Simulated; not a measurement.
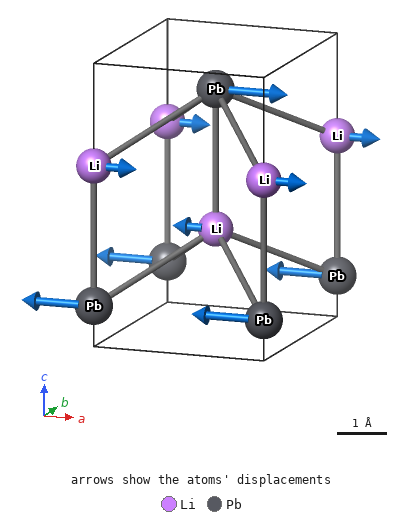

The lowest optical mode of crystalline LiPb (a generated structure), space group Pmmn (No. 59), at the zone centre. The blue arrows are the displacements of the atoms (eigenvector over the root of the mass), of arbitrary overall length and sign. Style: ball-and-stick. Shown: the cell of the calculation, slightly off an axis.

These are results of DFT PBE, scalar-relativistic, plane waves, PAW, not measurements. Set-up: plane-wave cutoff 420 eV; k-point mesh 12 × 12 × 8; occupations fermi dirac; smearing width 0.15 eV; no spin polarisation.

The frequencies depend somewhat on the k-mesh and the smearing.

**Is this crystal at a minimum with respect to the drawn distortion?**

Yes: this softest mode has a real frequency, and so have all others here. That speaks for this wave vector alone: the rest of the zone isn't judged here. This is the B₂g mode at 5.4 meV, the lowest optical level, Raman-active by symmetry. All motion is along a; atoms of one kind move against one another, with no net shift of any sublattice; the kinetic energy is shared as Pb 99 %, Li 1 %.

The PBE phonon run behind this needed 12 min of wall time on one thread of Intel Xeon 6975P-C (Granite Rapids), with a peak memory of 1.7 GiB. Launch command: `dft run input.yaml --threads 1 --pin off --max-ram 3072MiB --backend cpu --events-out ev --progress --plain --runs-dir out`. The host was shared, and the program was a development build.
